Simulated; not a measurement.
Pt (P6/mmm, No. 191): the input geometry of an electronic-structure calculation (not necessarily at equilibrium); the starting structure was generated, so it need not be a known form of this composition.

```cif
data_structure
_symmetry_space_group_name_H-M 'P6/mmm'
_symmetry_Int_Tables_number 191
_cell_length_a 4.5016
_cell_length_b 4.5016
_cell_length_c 2.6785
_cell_angle_alpha 90.000
_cell_angle_beta 90.000
_cell_angle_gamma 120.000
_cell_volume 47.01
loop_
_atom_site_label
_atom_site_type_symbol
_atom_site_symmetry_multiplicity
_atom_site_Wyckoff_symbol
_atom_site_fract_x
_atom_site_fract_y
_atom_site_fract_z
_atom_site_occupancy
Pt1 Pt 1 a 0.00000 0.00000 0.00000 1
Pt2 Pt 2 d 0.33333 0.66667 0.50000 1
```

Question: What will a dark-field STEM-like image along [100] show? Simulation: incoherent imaging, intensity Z^1.7 per atom, probe width 0.88 Å, thin sample. The probe carries 15 % of its weight in a tail 2.5 times as wide.

Answer: The columns repeat on a rectangular net of 2.68 × 3.90 Å (plane group p2mm). All columns are alike (Pt). The shortest distance between visible columns is 1.30 Å in projection. Along the beam the structure repeats every 4.50 Å (by the cell; the image doesn't show it).

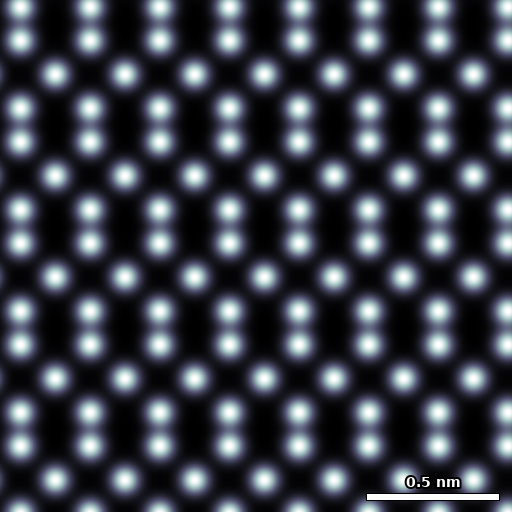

The simulated image.

A run of the calculation behind this (3 atoms in its input) took 43 s of wall time on 2 threads of Intel Xeon 6975P-C (Granite Rapids), with a peak memory of 0.69 GiB. Launch command: `dft run input.yaml --threads 2 --pin off --max-ram 6144MiB --backend cpu --events-out ev --progress --plain --runs-dir out`. The host was shared, so the time is rough. The program was a development build.
